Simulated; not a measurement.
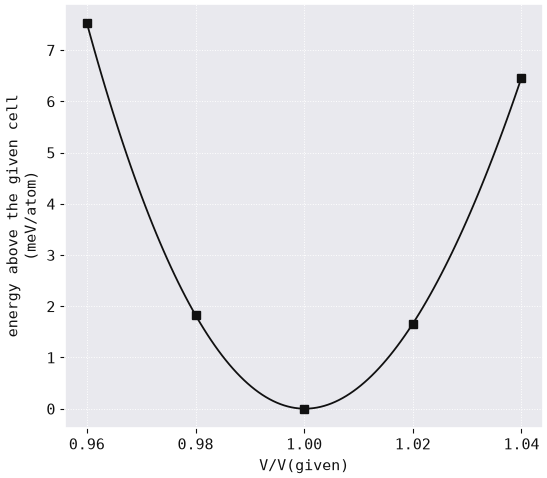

Plotted: energy above the given cell against V/V(given).

Calculation: plane-wave density functional theory, PAW datasets, Gaussian smearing 0.05 eV: equation of state, the given cell scaled in volume with shape and atoms relaxed at each volume; third-order Birch-Murnaghan fit. Level: PBEsol, no spin polarisation.

**For which of these solids was it computed?**
A. BaZn, P4/mmm (No. 123), 31.9 Å³/atom
B. YbS, P6_3/mmc (No. 194), 20.8 Å³/atom
C. HfN, P6_3/mmc (No. 194), 11.9 Å³/atom

B, YbS: energy above the given cell from 0.00 meV/atom to 7.53 meV/atom, V0 20.81 Å³/atom, B0 67 GPa. The others give: BaZn, energy above the given cell from 0.00 meV/atom to 4.13 meV/atom, V0 31.96 Å³/atom, B0 23.5 GPa; HfN, energy above the given cell from 0.00 meV/atom to 16.42 meV/atom, V0 11.86 Å³/atom, B0 258 GPa.

Wall times with 2 to 4 atoms in the input, where recorded: PBEsol fixed-volume relaxation (12 runs), 3 to 20 s each; PBEsol single point (3 runs), 5.5 to 20 s each. They ran on 4 threads (processor not recorded). This isn't a like-for-like benchmark. The program was a development build.
